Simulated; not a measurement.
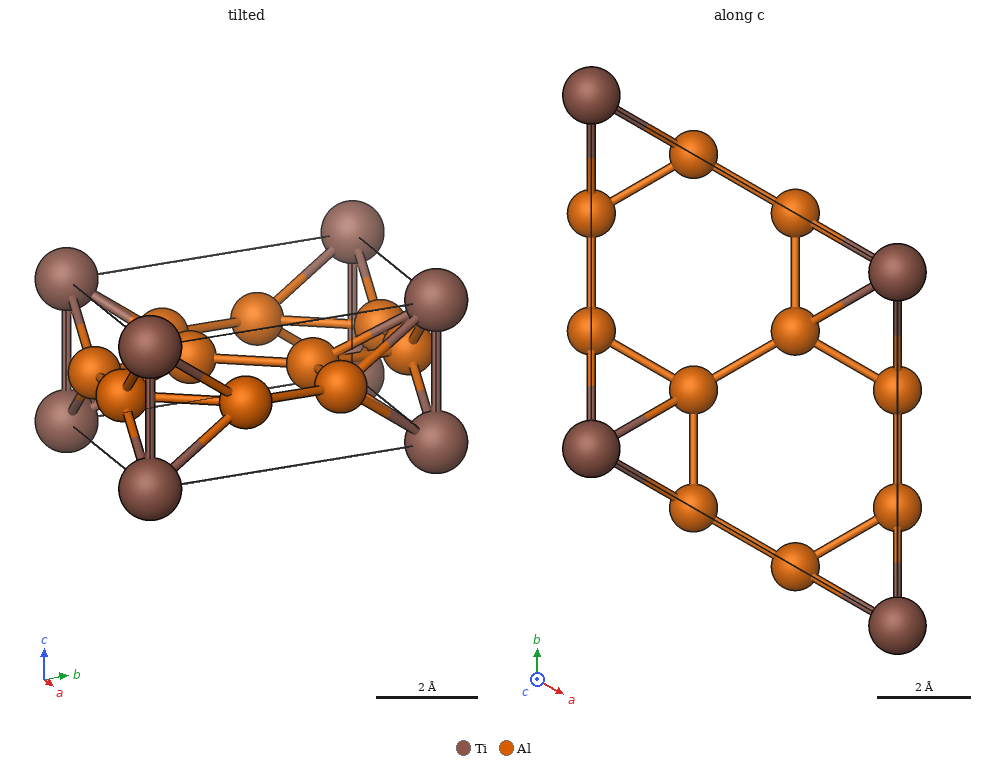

Shown here is a ball-and-stick view of the crystal, taken slightly off an axis and along the c axis. Atoms at the boundary of the conventional unit cell (the box) are drawn once for each face, edge or corner they touch. Cell: a = 7.68 Å, b = 7.68 Å, c = 2.86 Å, α = 90.00°, β = 90.00°, γ = 120.00°.

The model was built from a structure type filled with these elements by a generator (whether the compound takes this form wasn't checked). Earlier steps of the study may have refined or changed the cell and positions. It was run through an electronic-structure code as a DFT input.

### What is this?

The solid is TiAl$_{6}$. The lattice is primitive hexagonal and the space group P6/mmm (No. 191). With Z = 1, the cell contains 1 Ti, 6 Al.

Method used: DFT PBE, scalar-relativistic, plane waves, PAW. It ran with a basis cut at 420 eV, a 6×6×14 mesh of k-points, Gaussian smearing of 0.1 eV, no spin polarisation.

### What is the electronic character?

No gap: in this calculation bands cross the Fermi level.

### State the Bader charges by element.

Ti +0.86 e; Al -0.14 e.

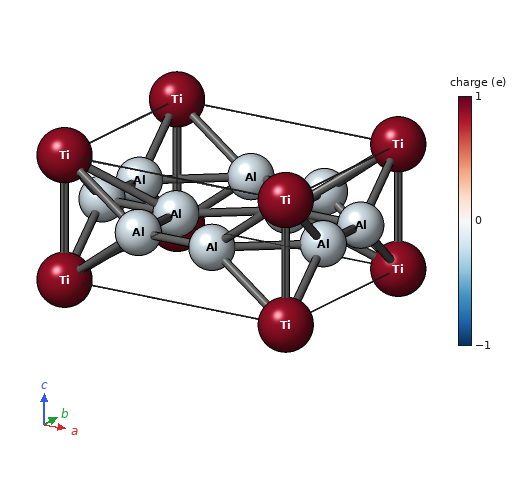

The atoms coloured by those charges. The run's cell of 7 atoms is drawn.

### Do the forces and the stress vanish for this geometry?

Yes. All forces vanish to within 0.01 eV/Å. The pressure is 0.0 GPa, close to zero.

Timing: the PBE single point behind this (7 atoms in its input) took 62 s of wall time on one thread of Intel Xeon 6975P-C (Granite Rapids). Command: `dft run input.yaml --threads 1 --pin off --max-ram 2048MiB --backend cpu --events-out ev --progress --plain --runs-dir out`. The host was shared, so the time is rough. The program was a development build.
